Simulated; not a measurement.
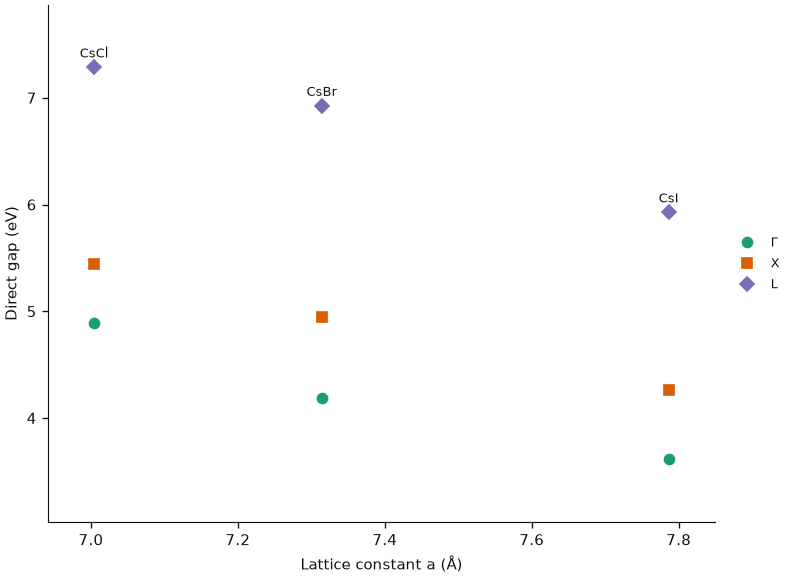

Direct gap at each named k point, for three rocksalt crystals against the lattice constant, each in a cell relaxed with r2SCAN. All by the program with PBE, with spin-orbit coupling, no moments; potentials: built-in PAW set.

How does the value at Γ change from Cl to I?

CsCl 4.89, CsBr 4.19 and CsI 3.61 eV: it falls at each step to the heavier element.

```csv
compound,a (Å),k mesh,Γ (eV),X (eV),L (eV),smallest gap found (eV)
CsCl,7.005,6×6×6,4.89,5.44,7.29,4.85
CsBr,7.314,6×6×6,4.19,4.95,6.92,4.19
CsI,7.786,6×6×6,3.61,4.27,5.93,3.61
```

LDA, GGA and most meta-GGA functionals understate gaps. The usual form of CsCl is CsCl-type. The usual form of CsBr is CsCl-type. The usual form of CsI is CsCl-type. In CsCl the smallest gap is indirect or lies off these points.

Time and hardware: 3 timed runs behind this (inputs of 2 atoms) took 5 to 12 s of wall time each, on 2 threads of Arm Neoverse V2 (where recorded). Some hosts were shared with other jobs. The program was a development build.
